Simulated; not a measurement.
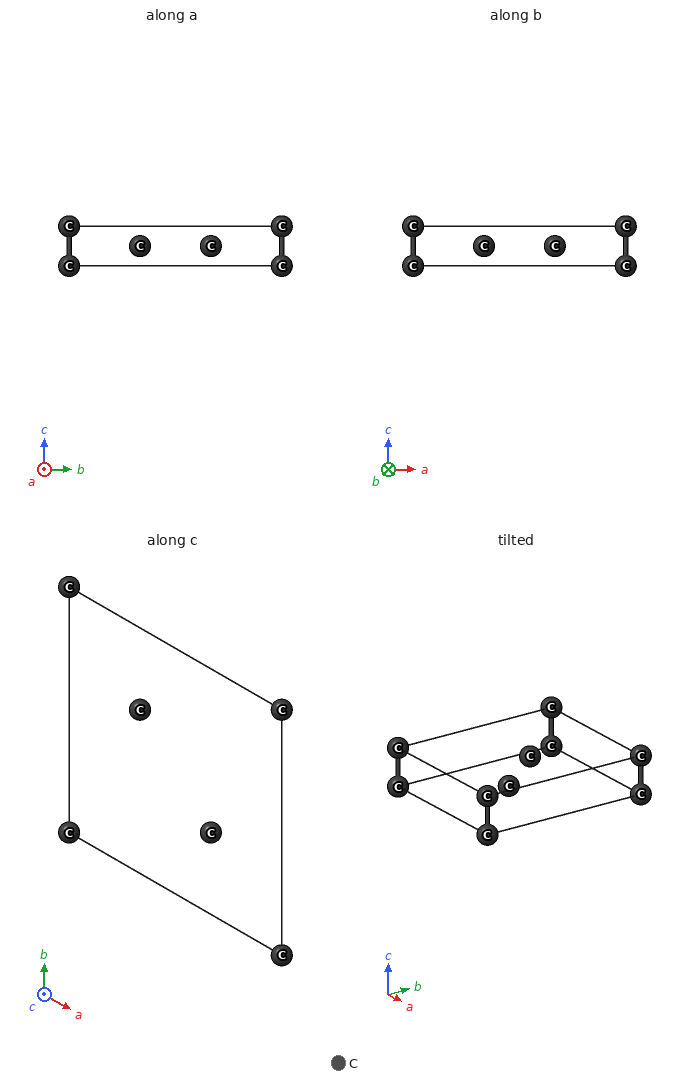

View along the a axis, along the b axis, along the c axis and slightly off an axis, drawn as a ball-and-stick model. The edges of the conventional unit cell are marked.

Lattice parameters: a = 7.875 Å, b = 7.875 Å, c = 1.270 Å, α = 90.00°, β = 90.00°, γ = 120.00°.

Question: From the views, write a table of Wyckoff sites.

Answer: Space group P6/mmm (No. 191).
```tsv
atom	site	x	y	z
C	1a	0.0000	0.0000	0.0000
C	2d	0.3333	0.6667	0.5000
```

The cell started as a structure type filled with this element by a generator (whether the element takes this form wasn't checked). Earlier steps of the study may have refined or changed the cell and positions. An electronic-structure calculation with the program was run on it.

The revPBE equation of state behind this (3 atoms in its input) took 1.6 s of wall time on 2 threads of Intel Xeon 6975P-C (Granite Rapids). The host was shared, so the time is rough. The program was a development build.
